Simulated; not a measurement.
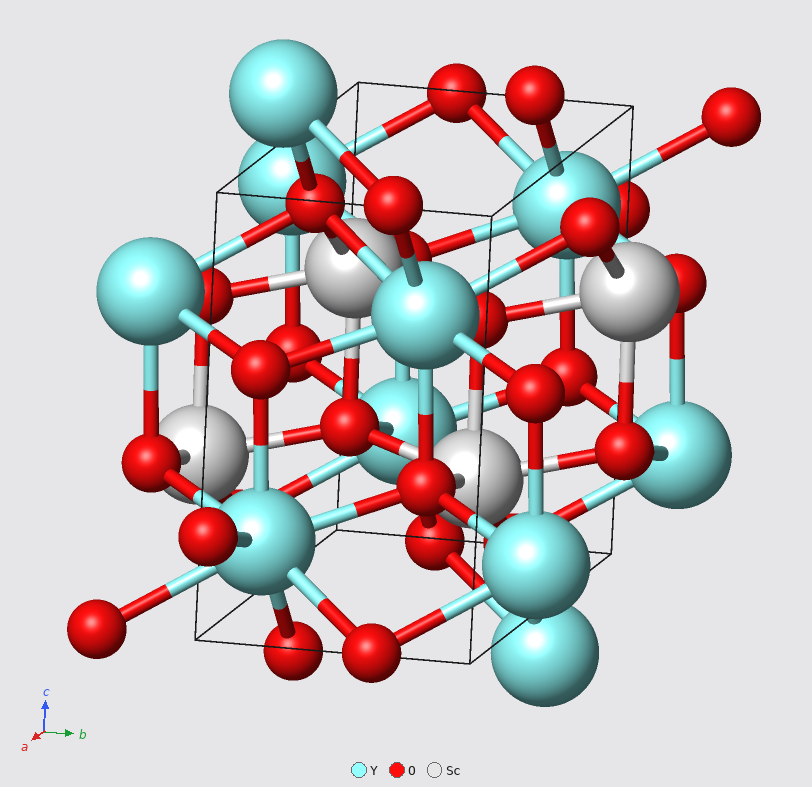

The crystal in a ball-and-stick representation, seen slightly off an axis. The edges of the conventional unit cell are marked. Every bond is drawn to its end, so some atoms lie outside the box.

YScO3, space group P2_1/m (No. 11), a = 5.881 Å, b = 3.815 Å, c = 5.945 Å, α = 90.00°, β = 98.79°, γ = 90.00°. Its origin is a structure type filled with these elements by a generator (whether the compound takes this form wasn't checked). Earlier steps of the study, as a rule a relaxation of our own, may have changed the cell and positions, so they can lie some per cent off the listed ones. A calculation with the program used it as input.

This one geometry was computed with an electronic-structure code (DFT, plane waves, PAW) at five levels of theory: PBE0, PBE with spin-orbit coupling, r2SCAN, PBE and HSE06. It was relaxed beforehand with r2SCAN.

Which level gives the highest pressure at this volume, and what does that say about its equilibrium volume?

Answer. Highest: PBE with spin-orbit coupling (2.6 GPa) and PBE (2.6 GPa), which points to the largest equilibrium volume. Lowest, with the smallest volume: PBE0 (-0.9 GPa) and HSE06 (-0.9 GPa). Levels within 0.5 GPa of each other can't be told apart.

How does the band gap change with the level of theory?

Answer. PBE with spin-orbit coupling: a gap of 4.21 eV, indirect; PBE: a gap of 4.21 eV, indirect; r2SCAN: a gap of 4.72 eV, indirect; HSE06: a gap of 5.69 eV, indirect; PBE0: a gap of 6.42 eV, indirect.

Collect the results in a table.

Answer.
| level | cutoff (eV) | k-mesh of the run's cell | gap (eV) | pressure (GPa) |
| --- | --- | --- | --- | --- |
| PBE0 | 420 | 4×4×4 | 6.42 | -0.9 |
| PBE with spin-orbit coupling | 420 | 4×6×4 | 4.21 | 2.6 |
| r2SCAN | 500 | 4×6×4 | 4.72 | 0.0 |
| PBE | 420 | 4×6×4 | 4.21 | 2.6 |
| HSE06 | 420 | 4×4×4 | 5.69 | -0.9 |

Gaps are taken on the k-mesh or band path of each run.

Cost: 5 timed runs behind this (inputs of 10 atoms) needed 7.8 s to 2.9 min of wall time each (median 44 s), on 4 threads of Arm Neoverse V2. Of these: PBE band structure, 7.8 s; r2SCAN single point, 13 s; PBE0 single point, 2.9 min; HSE06 single point, 2.9 min. Launch command: `dft run input.yaml --threads 4 --pin off --max-ram 6451MiB --backend cpu --events-out ev --progress --plain --runs-dir out`. The times give a sense of scale, and aren't a controlled comparison. The hosts were shared, and the program was a development build.
